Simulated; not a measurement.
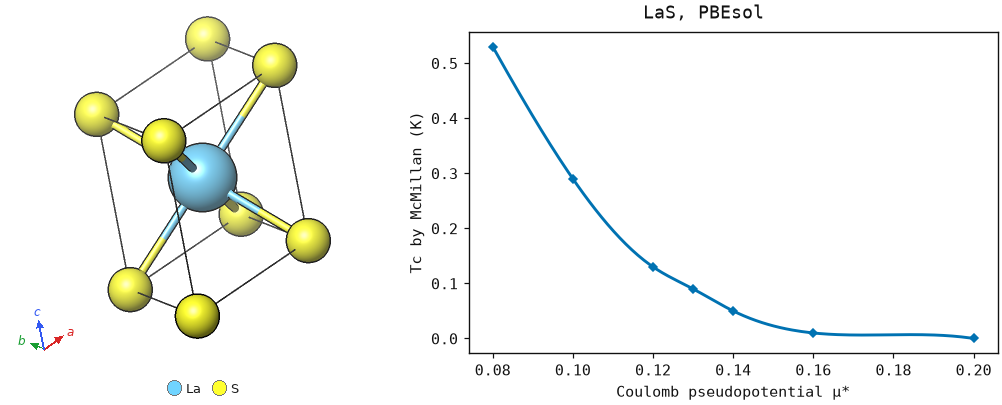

The picture above shows the Tc by McMillan against Coulomb pseudopotential μ* for LaS, space group Fm-3m (No. 225) (cell built by us, not taken from a database). The cell is drawn beside the plot.

Cell as given: a = 4.105 Å, b = 4.105 Å, c = 4.105 Å, α = 60.00°, β = 60.00°, γ = 60.00°; 2 atoms.

How it was computed, with an electronic-structure code: plane-wave density functional theory, PAW datasets, Methfessel-Paxton smearing 0.2 eV: electron-phonon coupling from a displaced supercell and closed forms of the transition temperature against the Coulomb pseudopotential; spin fluctuations left out. Level: PBEsol, no spin polarisation.

- PAW set: soft_2
- wave cutoff: 420 eV
- k mesh: 10×10×10
- supercell: (2, 2, 2)
- fine mesh: 20×20×20

**How does the Tc by McMillan vary with Coulomb pseudopotential μ*?**

It falls from 0.53 K at Coulomb pseudopotential μ* 0.08 to 0.00 K at 0.20.

**What does the calculation give for the electron-phonon coupling λ?**

0.345.

Limits of the calculation: no spin-orbit coupling, which matters for these elements; not converged in the fine mesh; small supercell, couplings not converged in it.

The computed values:

```json
{"Coulomb pseudopotential μ*": "0.08", "Tc by McMillan (K)": "0.53"}
{"Coulomb pseudopotential μ*": "0.10", "Tc by McMillan (K)": "0.29"}
{"Coulomb pseudopotential μ*": "0.12", "Tc by McMillan (K)": "0.13"}
{"Coulomb pseudopotential μ*": "0.13", "Tc by McMillan (K)": "0.09"}
{"Coulomb pseudopotential μ*": "0.14", "Tc by McMillan (K)": "0.05"}
{"Coulomb pseudopotential μ*": "0.16", "Tc by McMillan (K)": "0.01"}
{"Coulomb pseudopotential μ*": "0.20", "Tc by McMillan (K)": "0.00"}
```

A run of the PBEsol phonon calculation behind this took 50 s on 8 threads of Intel Xeon Platinum 8259CL (Skylake/Cascade Lake), with a peak memory of 2.2 GiB. Command: `dft run input.yaml --threads 8 --pin off --max-ram 15360MiB --backend cpu --events-out ev --progress --plain --runs-dir out`. The host was shared, and the program was a development build.
